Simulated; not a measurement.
## Molecular dynamics of LaTiO₃ (part 7 of 7)

LaTiO₃ (disordered cell, 15 atoms in the cell); DFT PBE, scalar-relativistic, plane waves, PAW, no spin polarisation; cutoff 420 eV, 1×1×1 k-mesh, Gaussian smearing of 0.1 eV. It belongs to a series of runs on one base structure; here: quench, thermostat set-point from 3300 to 300 K.

Geometry of the input (Å; fractional positions):
```
6.0927  0.0000  0.0000
0.0000  6.0927  0.0000
0.0000  0.0000  6.0927
La 0.2561  0.6269  0.7176
La 0.2508  0.1444  0.8815
La 0.7429  0.0522  0.8772
O  0.0068  0.4872  0.3388
O  0.2205  0.8906  0.4475
O  0.9368  0.3757  0.7067
O  0.9132  0.7425  0.9322
O  0.8148  0.0805  0.3647
O  0.5031  0.2841  0.1631
O  0.4615  0.3000  0.5782
O  0.5876  0.7730  0.5906
O  0.5818  0.8355  0.1773
Ti 0.9297  0.8054  0.2325
Ti 0.5100  0.0470  0.3505
Ti 0.7597  0.4039  0.4452
```

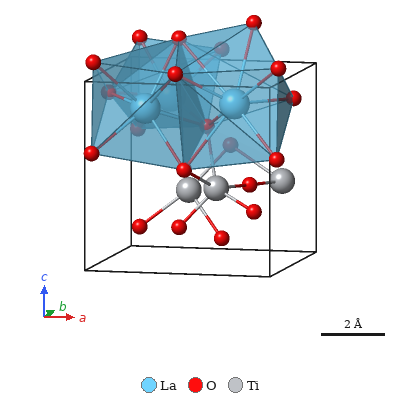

Fig. 1: The geometry at step 215 of the log (polyhedral view of the cell of the calculation, seen slightly off an axis; polyhedra are completed across the faces of the cell).

**Trajectory as extended XYZ, continued**
```
15
Lattice="6.0927 0.0000 0.0000 0.0000 6.0927 0.0000 0.0000 0.0000 6.0927" Properties=species:S:1:pos:R:3:forces:R:3 step=190 time_fs=380.0 energy=-31373.47602 temperature=1397.4 pressure_GPa=9.81
La    1.7419    3.9456    4.9691    1.3908  -0.2391   1.7756
La    1.6800    0.7575    5.0528   -0.4642  -2.1486   1.8585
La    4.7872    0.2802    5.5659    0.0225   0.9721   0.5577
O    -1.4845    3.5176    2.9013   -0.6070  -2.9170   0.6814
O     0.6877    5.0853    3.4120   -0.4298   1.4898  -0.0562
O     6.4590    2.3445    5.3789   -1.0903  -0.2817  -0.2375
O     6.5196    5.1613    6.7623    1.0041   0.0054   0.4333
O     5.3103    1.0667    1.9365   -0.5755  -0.9231   1.1119
O     2.6608    1.3468    1.3181   -0.3652  -0.5260   1.1007
O     3.1325    2.2008    4.5710    1.7209  -0.1545  -0.8462
O     3.2700    5.6049    3.5289    0.8450   1.0707  -0.7932
O     3.5091    5.0196    0.6102   -1.2901  -0.8180   0.2248
Ti    5.2164    4.9818    2.4424   -0.3521   4.9365  -3.6947
Ti    2.0532   -0.5992    1.8198    0.5105   1.0676   0.0334
Ti    3.9068    1.8397    2.7701   -0.3195  -1.5341  -2.1497
15
Lattice="6.0927 0.0000 0.0000 0.0000 6.0927 0.0000 0.0000 0.0000 6.0927" Properties=species:S:1:pos:R:3:forces:R:3 step=195 time_fs=390.0 energy=-31373.82724 temperature=1401.3 pressure_GPa=9.31
La    1.7639    3.9558    4.9853    1.3410  -1.8672   1.8300
La    1.7210    0.7175    5.0588   -2.2007  -1.7005   2.5513
La    4.7932    0.2949    5.5579    0.1901   0.6964   0.5305
O    -1.5871    3.4215    2.8620    1.3334   0.8423  -0.6688
O     0.5852    5.1581    3.5779   -0.0351   1.2129  -0.1680
O     6.4429    2.3491    5.4368   -0.5026  -0.4684  -0.6181
O     6.5182    5.1552    6.8123    1.4111  -0.1414   0.0257
O     5.3613    0.8904    2.0592   -1.0236  -0.2768   0.7912
O     2.6189    1.3788    1.3050    0.1873  -0.7509   1.5790
O     3.1275    2.0873    4.5473    2.0486   1.3435  -0.6625
O     3.2638    5.5775    3.5734    0.9258   1.0959  -1.0205
O     3.4528    5.0213    0.6815   -0.5530  -0.7967  -0.7667
Ti    5.3246    5.0266    2.4177   -2.9014   1.1837  -2.2195
Ti    2.0788   -0.5337    1.8029   -0.2200   1.0892   1.1838
Ti    3.8932    1.7875    2.8061   -0.0006  -1.4623  -2.3671
15
Lattice="6.0927 0.0000 0.0000 0.0000 6.0927 0.0000 0.0000 0.0000 6.0927" Properties=species:S:1:pos:R:3:forces:R:3 step=200 time_fs=400.0 energy=-31373.95053 temperature=1248.8 pressure_GPa=11.17
La    1.7892    3.9532    5.0268    0.7493  -2.3974   0.8127
La    1.7597    0.7030    5.0951   -1.5285  -1.0739   2.3704
La    4.8147    0.3181    5.5535    0.3045   0.3338  -0.1817
O    -1.5759    3.3547    2.7675    1.4015   1.2166  -1.1014
O     0.5305    5.3329    3.7565   -0.9191   0.0614  -0.8442
O     6.4483    2.3068    5.4584   -0.6868   0.0119  -0.6198
O     6.5346    5.1196    6.8363    1.4410   0.1057  -0.5367
O     5.3930    0.7164    2.1701   -1.2960   3.1472  -0.4516
O     2.5776    1.3674    1.2656    0.6064  -0.5324   1.8453
O     3.2628    2.0035    4.4187    0.2623   1.6289   1.8486
O     3.2780    5.6018    3.5323    0.5923   0.8022  -0.9329
O     3.3074    4.9669    0.7162    1.2198  -0.8225  -1.8500
Ti    5.3380    5.0850    2.3484   -1.5019  -2.9687   0.5993
Ti    2.1023   -0.4764    1.8174   -1.2699   0.7185   2.1330
Ti    3.8949    1.7229    2.7860    0.6252  -0.2307  -3.0912
15
Lattice="6.0927 0.0000 0.0000 0.0000 6.0927 0.0000 0.0000 0.0000 6.0927" Properties=species:S:1:pos:R:3:forces:R:3 step=205 time_fs=410.0 energy=-31374.18612 temperature=1347.7 pressure_GPa=9.87
La    1.8328    3.9348    5.0804   -0.2814  -2.6528   0.3141
La    1.8029    0.6754    5.1484   -1.1352   0.1024   1.7220
La    4.8225    0.3178    5.5203    0.9040   0.2046  -0.1564
O    -1.5559    3.4194    2.6670    0.4465  -0.9692  -0.4333
O     0.5217    5.4526    3.8793   -1.5597  -0.8008  -1.5846
O     6.4360    2.2113    5.5244   -0.5087   0.3397  -0.8953
O     6.5759    5.0185    6.7793    0.6590   0.8021   0.7966
O     5.3812    0.7061    2.1644   -0.6091   3.1347  -0.9630
O     2.5584    1.3544    1.2174    1.0891  -0.4364   2.6482
O     3.3436    2.0457    4.4257    0.2061   0.8548   0.8573
O     3.2463    5.6636    3.5148    0.9808   0.4153  -0.7483
O     3.2062    4.9186    0.6673    1.5932  -0.1477  -0.9511
Ti    5.2878    5.0631    2.3463    0.0337  -2.8047   0.2464
Ti    2.0849   -0.4613    1.8757   -1.3932   0.2440   0.6758
Ti    3.9260    1.6591    2.7252   -0.4247   1.7143  -1.5288
15
Lattice="6.0927 0.0000 0.0000 0.0000 6.0927 0.0000 0.0000 0.0000 6.0927" Properties=species:S:1:pos:R:3:forces:R:3 step=210 time_fs=420.0 energy=-31374.67147 temperature=1311.2 pressure_GPa=8.78
La    1.8559    3.9083    5.1324   -0.6649  -3.2704  -0.1108
La    1.8194    0.6362    5.1851   -0.5644   1.6366   0.7717
La    4.8379    0.2973    5.5109    0.7161   0.6229  -0.3042
O    -1.5250    3.4269    2.5361   -0.3264  -1.1693   0.1882
O     0.4670    5.4131    3.9370   -1.1142  -0.6311  -1.8598
O     6.3647    2.1282    5.5334    0.3566   0.2767  -0.8229
O     6.5876    4.9511    6.7805    0.2606   0.9604   1.4485
O     5.3718    0.8235    2.0750    0.3456  -0.3504  -0.5056
O     2.6525    1.2928    1.2504   -0.1330   0.7525   1.3765
O     3.4471    2.1329    4.4460   -0.4888  -0.1189   0.3252
O     3.2386    5.8092    3.4512    1.2243  -0.3023  -0.1893
O     3.2096    4.9909    0.5607    1.0473  -0.1607   0.3127
Ti    5.2653    5.0127    2.3620    0.6901   0.6844  -0.6791
Ti    2.0350   -0.4396    1.9005   -0.7537  -0.8021  -0.3455
Ti    3.9242    1.6291    2.6420   -0.5954   1.8722   0.3948
15
Lattice="6.0927 0.0000 0.0000 0.0000 6.0927 0.0000 0.0000 0.0000 6.0927" Properties=species:S:1:pos:R:3:forces:R:3 step=215 time_fs=430.0 energy=-31374.28023 temperature=866.3 pressure_GPa=10.14
La    1.8616    3.8564    5.1707   -0.6734  -3.0736  -0.3767
La    1.8359    0.6117    5.2090   -0.4483   1.5528   0.1870
La    4.8569    0.2705    5.4978    0.6670   1.0617  -0.2959
O    -1.5263    3.4190    2.4660   -0.2280   0.2877   0.4648
O     0.4082    5.3489    3.8857   -0.0144  -0.2615  -1.3906
O     6.3455    2.1142    5.4816    0.9029   0.3111  -0.5510
O     6.6572    4.9521    6.8791   -0.6199   0.7203   1.0473
O     5.3218    0.9736    1.9412    2.6995  -2.6748  -0.6909
O     2.7789    1.2942    1.3176   -3.1511   0.6582  -2.1269
O     3.4799    2.1643    4.4857   -0.8074  -0.1905   0.3258
O     3.2974    5.9757    3.3703    1.0895  -1.5133   0.9389
O     3.2427    5.0393    0.4852    0.5175  -0.1289   1.0488
Ti    5.2386    5.0172    2.4018    0.2263   1.0826  -1.4066
Ti    2.0016   -0.4309    1.9227   -0.1973  -1.0478  -0.6510
Ti    3.9159    1.6241    2.5717    0.0370   3.2158   3.4770
15
Lattice="6.0927 0.0000 0.0000 0.0000 6.0927 0.0000 0.0000 0.0000 6.0927" Properties=species:S:1:pos:R:3:forces:R:3 step=220 time_fs=440.0 energy=-31374.63570 temperature=748.5 pressure_GPa=8.91
La    1.8872    3.8042    5.2036   -0.8915  -2.0622  -0.3405
La    1.8593    0.6102    5.2216   -1.0990   0.5275  -0.3410
La    4.8679    0.2651    5.4754    0.8850   1.2664  -0.1634
O    -1.4601    3.4509    2.4607   -1.1698  -1.5539   0.6843
O     0.3410    5.2974    3.8184    0.9525   0.0108  -0.6263
O     6.3879    2.1764    5.4270    0.7622  -0.0645  -0.4069
O     6.6544    4.9309    6.9738   -0.7531   0.5355   0.0364
O     5.3150    0.9801    1.8725    0.8597  -1.5148  -0.0576
O     2.7180    1.3435    1.2110   -1.3997   0.6010  -0.0090
O     3.4783    2.1786    4.5148   -0.5024  -0.2109  -0.2502
O     3.3402    6.0538    3.2896    0.7551  -1.7082   1.6020
O     3.2836    5.0465    0.4581    0.3254   0.0445   1.2673
Ti    5.2223    5.0170    2.3786    0.7511   2.6999  -1.4866
Ti    1.9701   -0.4351    1.9497    0.1268  -0.4414  -0.8014
Ti    3.8917    1.6886    2.5460    0.3979   1.8694   0.8925
15
Lattice="6.0927 0.0000 0.0000 0.0000 6.0927 0.0000 0.0000 0.0000 6.0927" Properties=species:S:1:pos:R:3:forces:R:3 step=225 time_fs=450.0 energy=-31374.78631 temperature=734.0 pressure_GPa=7.58
La    1.8962    3.7663    5.2393   -0.3555  -0.7824  -0.4631
La    1.8758    0.6123    5.2340   -1.5606  -0.3018  -1.1788
La    4.8658    0.2718    5.4744    0.9311   1.1713  -0.3433
O    -1.4227    3.3873    2.5007   -0.3841   0.7880   0.2263
O     0.3519    5.2516    3.7937    0.9371   0.2328  -0.4567
O     6.4596    2.2648    5.2984   -0.1448  -0.8815  -0.0106
O     6.6064    4.9483    7.0300   -0.4481   0.1949  -1.0770
O     5.3278    0.9336    1.8922   -0.6697  -0.5615   0.1261
O     2.5762    1.3552    1.1035    0.6885   0.9419   2.2893
O     3.4836    2.2197    4.5371   -0.3073  -0.6154  -0.6315
O     3.3408    6.0691    3.2954    0.5419  -1.2089   0.9809
O     3.3084    5.0535    0.5050    0.3767   0.0728   1.1466
Ti    5.2430    5.0399    2.3602   -0.0342   1.6469  -0.7112
Ti    1.9506   -0.4791    1.9596    0.7826   0.2830   0.1071
Ti    3.8782    1.7937    2.5310   -0.3536  -0.9804  -0.0042
15
Lattice="6.0927 0.0000 0.0000 0.0000 6.0927 0.0000 0.0000 0.0000 6.0927" Properties=species:S:1:pos:R:3:forces:R:3 step=230 time_fs=460.0 energy=-31374.78967 temperature=604.9 pressure_GPa=7.80
La    1.9105    3.7304    5.2798   -0.0153   0.5084  -0.4586
La    1.8602    0.6199    5.2381   -0.5735  -1.7051  -1.3182
La    4.8792    0.2849    5.4880    0.4506   0.7712  -0.7397
O    -1.4076    3.3854    2.5219    0.3194   1.6667  -0.2166
O     0.3878    5.2334    3.7960    0.6886   0.3068  -0.6865
O     6.5212    2.2287    5.1438   -1.2376  -0.5851   0.2573
O     6.5857    5.0063    7.0457   -0.2042  -0.1754  -2.2143
O     5.3022    0.8911    1.9488   -0.7577   0.3143  -0.2351
O     2.5038    1.4323    1.0940    1.1445   0.7992   2.3824
O     3.4612    2.2582    4.4957   -0.0971  -0.8583  -0.5663
O     3.3511    6.0244    3.3313    0.3367  -0.7574   0.5443
O     3.3393    5.0422    0.5569    0.2267   0.4132   1.0059
Ti    5.2562    5.0810    2.3287   -0.5598   1.1669   0.6228
Ti    1.9414   -0.5038    1.9737    1.4654   0.6076   1.1280
Ti    3.8674    1.8785    2.5271   -1.1868  -2.4726   0.4945
15
Lattice="6.0927 0.0000 0.0000 0.0000 6.0927 0.0000 0.0000 0.0000 6.0927" Properties=species:S:1:pos:R:3:forces:R:3 step=235 time_fs=470.0 energy=-31375.46693 temperature=521.6 pressure_GPa=6.68
La    1.9240    3.7085    5.2920   -0.4832   0.7483  -0.2976
La    1.8426    0.6220    5.2366    0.3372  -2.2499  -0.4546
La    4.8966    0.3226    5.5016    0.1218   0.2347  -0.7691
O    -1.3985    3.4795    2.4776   -0.7263  -1.5305   0.0776
O     0.4631    5.2481    3.7683    0.5552   0.2501  -0.5442
O     6.4830    2.1485    5.0555   -1.0631   0.3770   0.3889
O     6.5766    5.0404    6.9576    0.2643   0.2542  -1.1531
O     5.2535    0.8595    1.9959   -0.5603   1.4830  -0.4752
O     2.5143    1.5520    1.1884    0.6703   0.2969   1.3217
O     3.4300    2.2488    4.4511    0.1602  -0.8183  -0.5152
O     3.3449    5.9163    3.3640    0.3488  -0.2556   0.6135
O     3.3420    5.0388    0.6328   -0.0786   0.6416   0.4305
Ti    5.2727    5.1119    2.3227   -0.0100   1.1698   0.1874
Ti    1.9648   -0.5330    1.9911    0.8639   0.2188   0.6586
Ti    3.8459    1.8990    2.5411   -0.4003  -0.8199   0.5307
15
Lattice="6.0927 0.0000 0.0000 0.0000 6.0927 0.0000 0.0000 0.0000 6.0927" Properties=species:S:1:pos:R:3:forces:R:3 step=240 time_fs=480.0 energy=-31375.79863 temperature=555.2 pressure_GPa=6.26
La    1.9294    3.7108    5.2986   -0.6264   0.0179  -0.4431
La    1.8378    0.6105    5.2198    0.5199  -1.8122   0.1516
La    4.9098    0.3515    5.5086   -0.0344  -0.0050  -0.7622
O    -1.4122    3.5091    2.4636   -0.4744  -1.1909   0.0114
O     0.5096    5.2551    3.7088    0.6502   0.1193  -0.1765
O     6.4152    2.0915    4.9954   -0.3538   0.9354   0.5260
O     6.6107    5.0431    6.8361   -0.1245   0.5974   0.3387
O     5.2251    0.9133    2.0158   -0.0064   0.2636  -0.5176
O     2.5102    1.6160    1.3016   -0.1915   0.0640   0.0329
O     3.4251    2.1691    4.3972   -0.0986  -0.1514   0.4739
O     3.3222    5.8213    3.3951    0.5594  -0.2496   0.6429
O     3.3291    5.0833    0.7309    0.0694   0.2651  -0.5324
Ti    5.3004    5.1326    2.3021   -0.3800   1.1262  -0.6278
Ti    1.9845   -0.5661    2.0126    0.4253   0.3219   0.4293
Ti    3.8226    1.9219    2.5594    0.0657  -0.3015   0.4526
```

The PBE dynamics run behind this (15 atoms in its input) needed 2.9 min (wall time) on 8 threads of Arm Neoverse V2, with a peak memory of 0.46 GiB. The command was `dft run input.yaml --threads 8 --pin off --max-ram 14336MiB --backend cpu --events-out ev --progress --plain --runs-dir out`. The host was shared, and the program was a development build.
